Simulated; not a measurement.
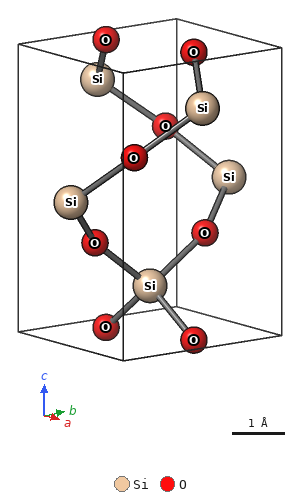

Normal modes of a crystal of SiO2 (a generated structure), space group P6₄22 (No. 181), at the zone centre. A ball-and-stick model of the cell of the calculation, seen slightly off an axis.

Level of theory: DFT PBE, scalar-relativistic, plane waves, PAW. Settings: plane-wave cutoff 420 eV; k-point mesh 6 × 6 × 4; occupations fixed; no spin polarisation.

Frequencies are those without the non-analytic (LO–TO) term.

Give the spectrum at this point.

The calculation's cell holds 9 atoms, so there are 24 optical modes, in 16 levels. The optical modes span 3B₁ + 4E₁ + 4E₂ + 2B₂ + 2A₂ + A₁. One level is unstable (imaginary frequency).

| level | symmetry | frequency (cm⁻¹) | activity |
| --- | --- | --- | --- |
| 1 | B₁ | 54i | silent |
| 2 | E₁ | 82 | infrared- and Raman-active |
| 3 | E₂ | 235 | Raman-active |
| 4 | B₁ | 344 | silent |
| 5 | E₂ | 375 | Raman-active |
| 6 | B₂ | 388 | silent |
| 7 | E₁ | 391 | infrared- and Raman-active |
| 8 | A₂ | 397 | infrared-active |
| 9 | A₁ | 416 | Raman-active |
| 10 | E₂ | 651 | Raman-active |
| 11 | B₂ | 748 | silent |
| 12 | E₁ | 751 | infrared- and Raman-active |
| 13 | E₁ | 1047 | infrared- and Raman-active |
| 14 | A₂ | 1051 | infrared-active |
| 15 | B₁ | 1071 | silent |
| 16 | E₂ | 1157 | Raman-active |

The displacement patterns (one member of each degenerate set), 6 of the levels:

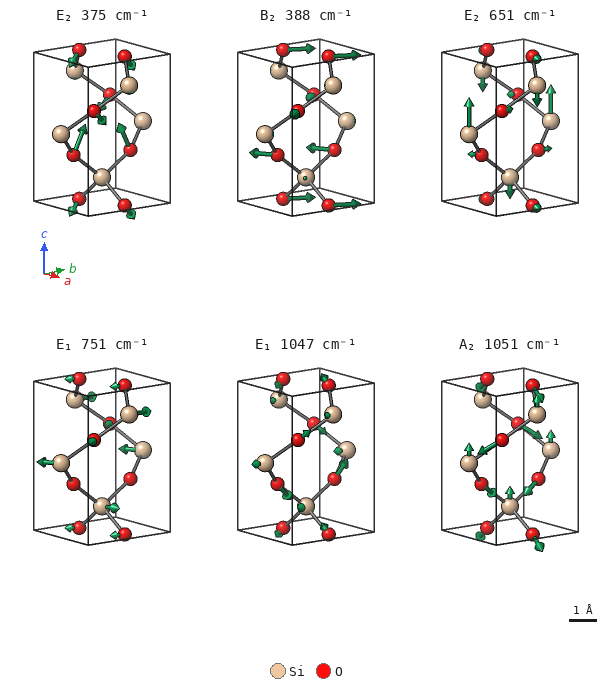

Time and hardware: the PBE phonon run behind this took 9.5 min (wall time) on one thread of Intel Xeon Platinum 8259CL (Skylake/Cascade Lake), with a peak memory of 1.4 GiB. The command was `dft run input.yaml --threads 1 --pin off --max-ram 2560MiB --backend cpu --events-out ev --progress --plain --runs-dir out`. The host was shared, and the program was a development build.
